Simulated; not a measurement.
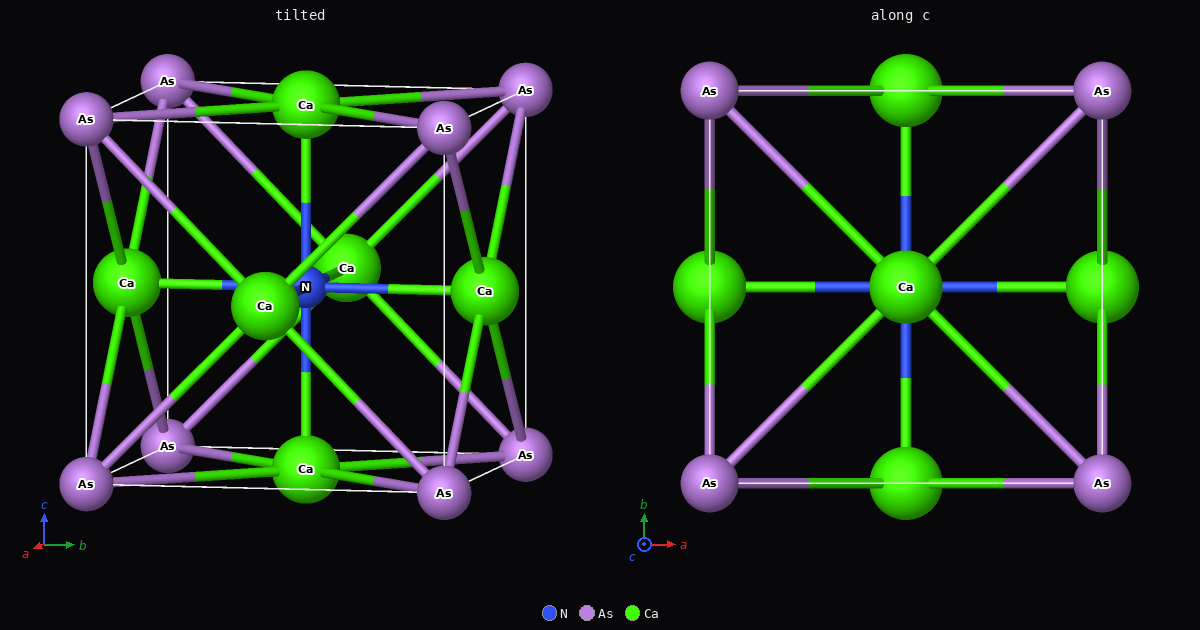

The image is a ball-and-stick drawing of a crystal, viewed slightly off an axis and along the c axis. One conventional unit cell is outlined, and atoms on its boundary appear in each equivalent place. Cell: a = 4.73 Å, b = 4.73 Å, c = 4.73 Å, α = 90.00°, β = 90.00°, γ = 90.00°.

About the cell: it is a generated cell, made by putting these elements into a known structure type (the compound may or may not exist in this form), and it is unrelaxed. The program was used for an electronic-structure calculation on it.

Q: Characterise what is shown.

A: The formula is Ca3AsN. The symmetry is that of Pm-3m (No. 221), on a primitive cubic lattice. The arrangement is known as cubic antiperovskite. The cell holds 5 atoms (3 Ca, 1 As, 1 N), Z = 1. N bonds to six Ca in an octahedral arrangement at about 2.4 Å. Each As atom has twelve Ca in a cuboctahedral arrangement at about 3.3 Å around it. The coordination shell of Ca holds four As and two N in a distorted octahedral arrangement (about 3.3 Å to As, 2.4 Å to N). The bonds build a three-dimensional framework.

Results below were computed with DFT, PAW plane waves, r2SCAN; the settings were a kinetic-energy cutoff of 500 eV, Brillouin-zone sampling on a 6×6×6 mesh, Fermi-Dirac smearing of 0.015 eV, no spin polarisation.

Q: What does the calculation say: metal or gapped?

A: A semiconductor at this level, with a gap of 1.07 eV on the k-mesh.

Q: List the Bader charges.

A: Ca +1.39 e; As -2.13 e; N -2.05 e.

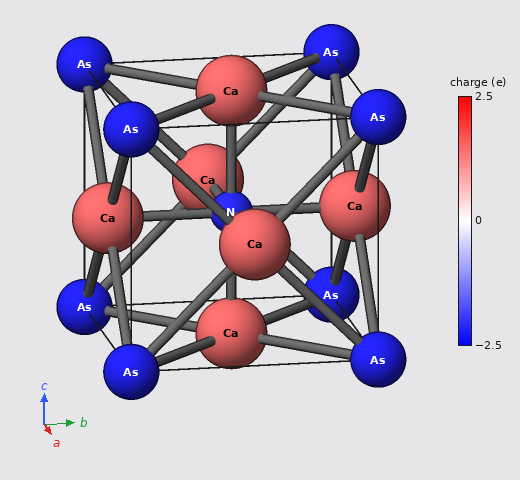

The atoms coloured by those charges. The run's cell of 5 atoms is drawn.

Q: Are forces and stress small enough to call this relaxed?

A: Nearly. All forces vanish to within 0.01 eV/Å. The pressure is 0.4 GPa, so the cell would expand.

The run behind this (5 atoms in its input) took 39 s of wall time on one thread of Intel Xeon Platinum 8488C (Sapphire Rapids), with a peak memory of 0.8 GiB. Command: `dft run input.yaml --threads 1 --pin off --max-ram 2560MiB --backend cpu --events-out ev --progress --plain --runs-dir out`. The host was shared, so the time is rough. The program was a development build.
